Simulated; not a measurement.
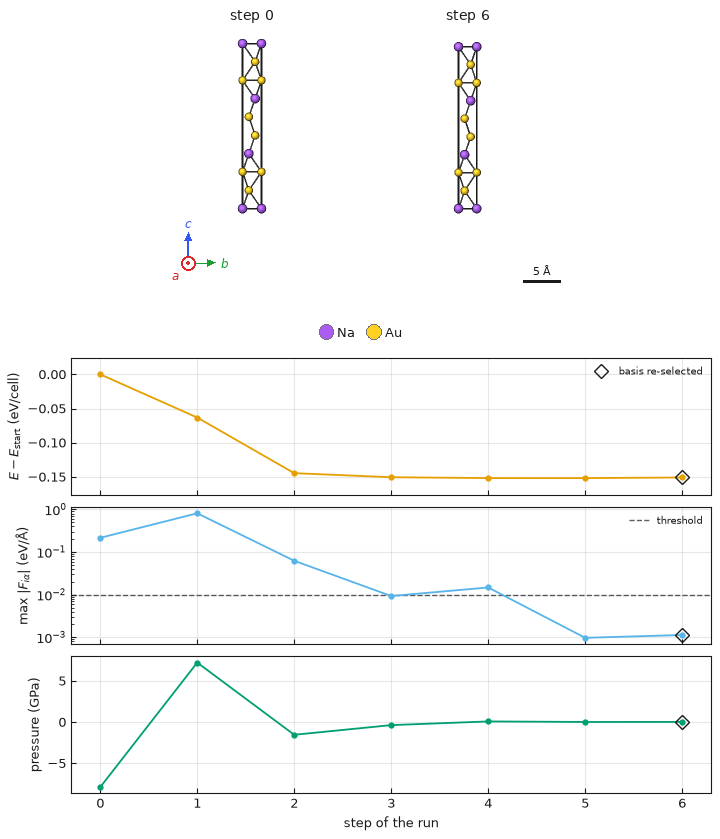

First and last geometry of a relaxation of solid NaAu₂ (a generated structure, set up in R-3m), with the history of the run. A ball-and-stick model of the conventional cell (3 times the calculation's cell), seen along the a axis. Lengths and directions refer to the drawn axes.

The run lets cell and atoms move.

Method: Kohn-Sham DFT of a periodic cell, LDA, built-in PAW.

The input:
```yaml
crystal:
  lattice:
    - [1.48191, 0.85558, 7.4692]
    - [-1.48191, 0.85558, 7.4692]
    - [0.0, -1.71116, 7.4692]
  atoms:
    - { symbol: Na, position: [0.0, 0.0, 0.0] }
    - { symbol: Au, position: [0.22296, 0.22296, 0.22296] }
    - { symbol: Au, position: [0.77704, 0.77704, 0.77704] }
hamiltonian:
  xc: lda
  pseudopotentials: { kind: paw }
kpoints:
  mp_grid: { grid: [10, 10, 10] }
scf:
  occupations: { method: fermi_dirac, width: 0.05 }
output:
  forces: true
  stress: true
  eigenvalues: true
relax:
  f_tol: 0.01
  max_steps: 40
  cell: { stress_tol: 0.05 }
```

Run as
```bash
dft run input.yaml --threads 2 --pin off --max-ram 5632MiB --backend cpu --events-out ev --progress --plain --runs-dir out
```

Q: Did the run converge, and what did it change?

A: It converged. The atoms keep their places relative to the cell (all moves are under 0.005 Å). The drawn cell changes as follows: a = b 2.964 → 2.850 Å (−3.9 %), c 22.408 → 21.972 Å (−1.9 %); the volume changes by −9.4 %. Near-neighbour distances that change, for instance: Au–Au 2.964 → 2.850 Å, Na–Na 2.964 → 2.850 Å, Au–Na 3.007 → 2.928 Å, Au–Au 3.048 → 2.976 Å. The space group stays R-3m (No. 166). After 5 accepted moves (6 points after the start) the energy has fallen by 0.151 eV per cell of the calculation. Largest force component: 0.22 eV/Å at the start, 0.0011 eV/Å at the end. The pressure goes from −7.90 to 0.01 GPa. At 1 point the geometry stayed and the basis and grid were re-selected for the new cell (energy shift of 0.9 meV per cell of the calculation at most each time).

Time and hardware: the LDA cell relaxation behind this (3 atoms in its input) needed 26 s of wall time on 2 threads of Arm Neoverse V2, with a peak memory of 0.43 GiB. The host was shared, so the time is rough. The program was a development build.
